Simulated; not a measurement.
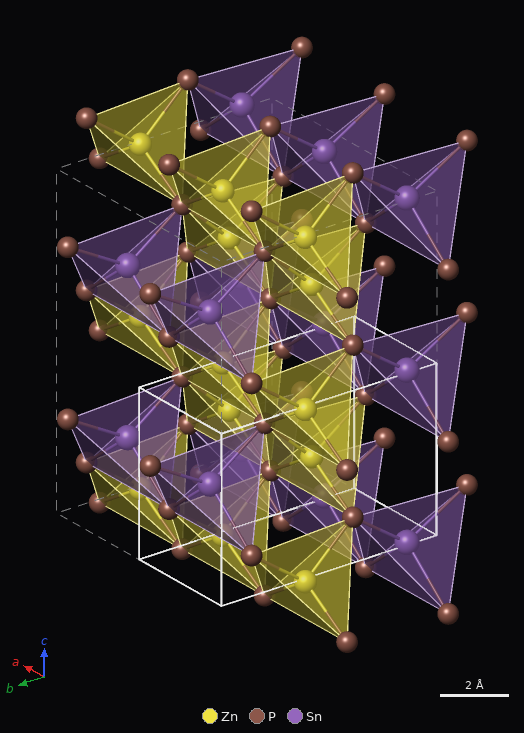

This polyhedral model is shown from a general direction. The conventional unit cell (solid box) is repeated to 2×1×2 cells. A few atoms beyond the faces are included.

ZnSnP2, space group Pmn2_1 (No. 31), a = 4.02 Å, b = 8.01 Å, c = 5.64 Å, α = 90.00°, β = 90.00°, γ = 90.00°.

Level of theory and settings: DFT, PBE, plane waves, PAW, an energy cutoff of 420 eV, k-grid 6×4×4, Fermi-Dirac smearing of 0.02 eV, no spin polarisation.

Predict the gap.

A semiconductor at this level, with a gap of 0.26 eV, indirect; the smallest direct gap is 0.27 eV.

Under what pressure is the structure?

The computed pressure is 2.0 GPa (compressed: it would expand).

The model was built from a structure type filled with these elements by a generator (whether the compound takes this form wasn't checked). Earlier steps of the study may have refined or changed the cell and positions. It was run through an electronic-structure code as a DFT input.

Run time: the PBE band structure behind this (8 atoms in its input) took 31 s (wall time) on 2 threads of AMD EPYC 7R13 (Zen 3), with a peak memory of 1 GiB. The host was shared, so the time is rough. The program was a development build.
